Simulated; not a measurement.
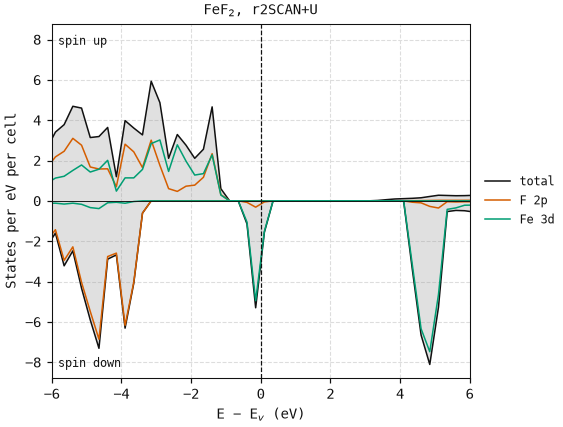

Density of states. Energies are counted from the top of the valence band. The partial curves are projected on Löwdin-orthogonalised atomic shells. Spin-down states are drawn negative.

Calculation on FeF$_{2}$, space group P4_2/mnm, 6 atoms in the cell, a structure borrowed from another compound.

DFT with r2SCAN, PAW plane waves, Ueff = 3.64 eV on Fe d, spin-polarised, 5×5×7 k mesh, 500 eV cutoff, Fermi-Dirac smearing of 0.1 eV.

Q: Is there a gap at the Fermi level, and how wide?

A: There is a gap; over the k points computed it is 3.02 eV.

Q: What do the unequal spin channels mean for the moment?

A: The two spin channels differ: the cell has a net moment of 8.0 μB, with spin up in the majority.

Gaps of Fe, Co and Ni magnets come out somewhat low on these PAW datasets. This magnetic state lies 5 meV an atom above the lowest one found. The structure was built from a prototype or by substitution, so it need not be a known phase.

Cost: the run behind this (6 atoms in its input) took 97 s (wall time) on one thread (processor not recorded). The program was a development build.
